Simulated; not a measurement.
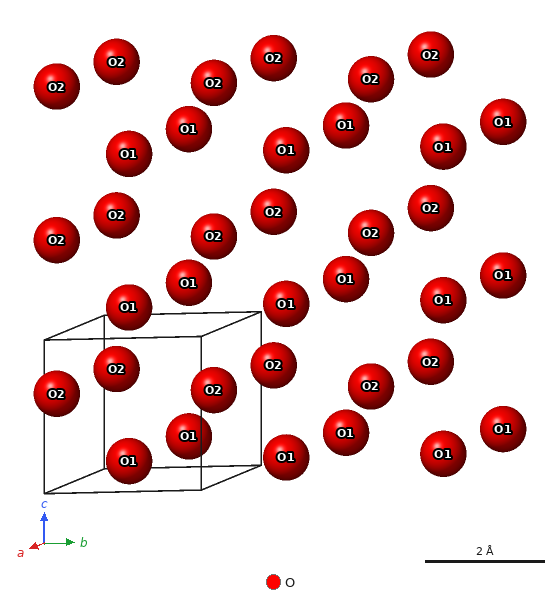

The starting point is a crystal of O (a generated structure, set up in P6_3/mmc). Style: ball-and-stick. Shown: the cell of the calculation, repeated 2 × 3 × 3 with one cell outlined, slightly off an axis.

Level of theory: DFT, PBE, PAW with the program's default frozen-core files, scalar-relativistic. Set-up: plane-wave cutoff 420 eV; k-point mesh 15 × 15 × 8; occupations fermi dirac; smearing width 0.08 eV; no spin polarisation.

Now this is done to it. All lengths are scaled by −0.7 % (volume −2.0 %), the atoms keeping their fractional coordinates. No relaxation follows.

Q: What does the calculation give for the changed structure?

A: It costs 1.5 meV per atom. Pressure: 0.0 GPa before, 3.4 GPa after. The principal stresses (compression positive) are 4.4 GPa along c and 2.9 GPa across it. All forces vanish by symmetry. The space group stays P6_3/mmc (No. 194).

Time and hardware: of two timed runs behind this (inputs of 2 atoms), the shorter took 1.4 s of wall time and the longer 23 s, on one thread (processor not recorded). The program was a development build.
